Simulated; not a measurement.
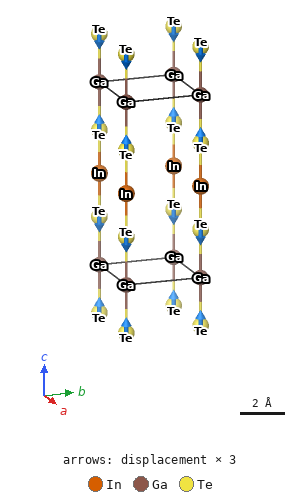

This is a relaxation of a crystal of InGaTe2 (a generated structure, set up in P4/mmm) (coarse preliminary run). The starting structure is drawn; blue arrows show the displacements (the part carried along by the change of the cell is left out), magnified 3 times.

A ball-and-stick model of the cell of the calculation, seen slightly off an axis.

The calculation used DFT PBE, scalar-relativistic, plane waves, PAW. (plane-wave cutoff 420 eV; k-point mesh 6 × 6 × 2; occupations gaussian; smearing width 0.1 eV; no spin polarisation; cell and atoms relaxed; force threshold 0.04 eV/Å; at most 70 steps)

What happened in the run?

After 14 accepted moves (17 points after the start) the energy has fallen by 2862 meV per atom. Largest force component: 15 eV/Å at the start, 0.0058 eV/Å at the end. Pressure: 47.82 GPa at the start and 0.00 GPa at the end. The line search rejected the trial step at point 8 of the run, counted from 0. At 2 points the geometry stayed and the basis and grid were re-selected for the new cell (energy shift of 88.5 meV per atom at most each time). The largest moves relative to the cell, 0.25 Å, are those of Te atoms. In and Ga stay in place. The volume changes by +6.8 %, with a = b 3.606 → 3.119 Å (−13.5 %), c 8.668 → 12.384 Å (+42.9 %). Some distances before and after: In–Te 2.049 → 3.181 Å, Ga–Te 2.285 → 3.011 Å, Te–Te 3.606 → 3.119 Å. The space group stays P4/mmm (No. 123). Cost: 70 s on 1 thread of Intel(R) Xeon(R) 6975P-C (Granite Rapids), on a shared host, peak memory 0.5 GiB.
